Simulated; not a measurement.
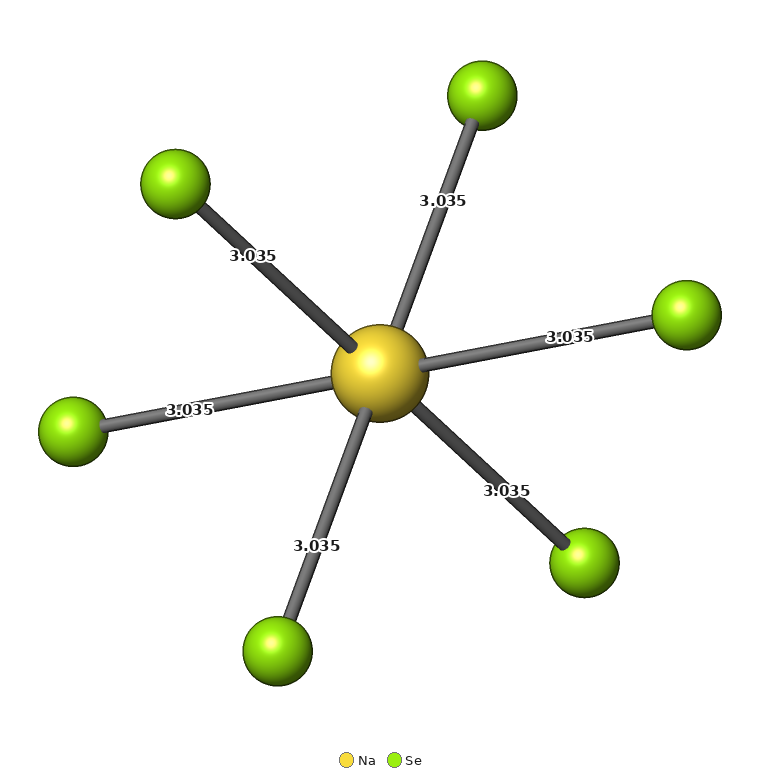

The surroundings of site Na1 (at 0.667, 0.333, 0.833) in NaLuSe$_{2}$ (R-3m, No. 166), with bond lengths in Å.

Origin of the cell: coordinates from a relaxation with the program, DFT PBE, scalar-relativistic, plane waves, PAW; the starting structure was generated, so it need not be a known form of this composition.

```
Na Lu Se
1.0
     4.06892    0.00000    0.00000
    -2.03446    3.52379    0.00000
     0.00000    0.00000   21.00683
Na Lu Se
3 3 6
Direct
  0.66667 0.33333 0.83333
  0.33333 0.66667 0.16667
  0.00000 0.00000 0.50000
  0.00000 0.00000 0.00000
  0.66667 0.33333 0.33333
  0.33333 0.66667 0.66667
  0.33333 0.66667 0.92481
  0.00000 0.00000 0.74186
  0.00000 0.00000 0.25814
  0.66667 0.33333 0.07519
  0.66667 0.33333 0.59147
  0.33333 0.66667 0.40853
```

Bond valence s = exp((R0 − d)/b), R0 fitted to published crystal structures with b = 0.37 Å; R0 in Å: Na+–Se 2.414.

**Calculate the bond-valence sum of Na1 from the bonds drawn.**

6 × 0.187 = 1.12 v.u., against a formal valence of 1: overbonded (bonds short for this ion) by 0.12.

Further R0 (Å): Lu3+–Se 2.539.

**And over the whole structure?**

```
site              x, y, z  formal valence  bond-valence sum  difference
 Na1  0.667, 0.333, 0.833              +1              1.12        0.12
 Lu1  0.000, 0.000, 0.000              +3              2.73       -0.27
 Se1  0.333, 0.667, 0.925              −2              1.93       -0.07
```

These sums include all anions within 5 Å. The global instability index (root mean square of the differences over all atoms) is 0.15 v.u.: moderate strain, common in real structures. Cells relaxed with PBE tend to have slightly long bonds, which would lower such sums; a cell held at other lengths needn't follow.

Time and hardware: the PBE cell relaxation behind this (4 atoms in its input) took 48 s of wall time on 2 threads (processor not recorded). The program was a development build.
